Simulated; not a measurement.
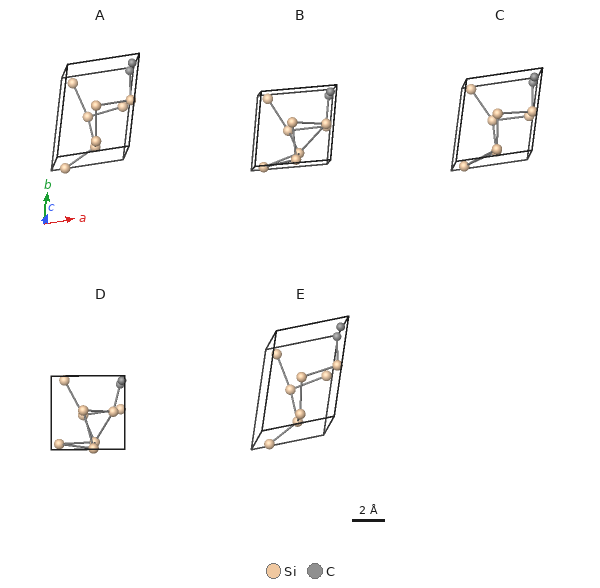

5 geometries from one relaxation of a crystal of Si₄C (a generated structure, set up in P1) (coarse preliminary run), in shuffled order. A ball-and-stick model of the cell of the calculation, seen along the c axis.

Level of theory: DFT PBE, scalar-relativistic, plane waves, PAW. (plane-wave cutoff 420 eV; k-point mesh 4 × 4 × 4; occupations gaussian; smearing width 0.1 eV; no spin polarisation; cell and atoms relaxed; force threshold 0.04 eV/Å; at most 70 steps)

Order the frames from highest to lowest energy.

D, B, C, A, E. They are steps 0, 5, 8, 11, 25, at +224 meV per atom, +169 meV per atom, +108 meV per atom, +66.5 meV per atom relative to the last. The energy falls by 224 meV per atom in 20 accepted moves (25 points after the start). Largest force component: 1.3 eV/Å at the start, 0.0097 eV/Å at the end. Pressure: 4.26 GPa at the start and 0.04 GPa at the end. The line search rejected the trial steps at points 12, 21, 23 of the run, counted from 0. The SCF was repeated twice at an unchanged geometry on a basis and grid sized afresh for the cell, which shifted the energy by 38.8 meV per atom at most. The largest moves relative to the cell, 1.11 Å, are those of Si atoms. Largest moves by element: Si 1.11 Å, C 0.35 Å. The volume changes by +17.4 %, with a 4.738 → 4.816 Å (+1.7 %), b 4.807 → 6.733 Å (+40.1 %), c 6.203 → 6.162 Å (−0.7 %), α 79.6° → 62.8°, β 86.0° → 71.6°, γ 88.9° → 68.5°. Some distances before and after: Si–Si 2.520 → 4.899 Å, Si–Si 3.059 → 5.302 Å, Si–Si 2.838 → 4.860 Å, Si–Si 2.401 → 4.262 Å. Near contacts open: Si–Si (2.61 → 4.44 Å). Bond angles that change, for instance: Si–Si–C 167.0° → 124.6°, Si–Si–Si 89.4° → 124.8°, Si–Si–C 144.4° → 110.6°. The space group stays P1 (No. 1).

The PBE cell relaxation behind this (10 atoms in its input) needed 11 min on one thread of AMD EPYC (Zen 3), with a peak memory of 0.47 GiB. The command was `dft run input.yaml --threads 1 --pin off --max-ram 2560MiB --backend cpu --events-out ev --progress --plain --runs-dir out`. The host was shared with other jobs. The program was a development build.
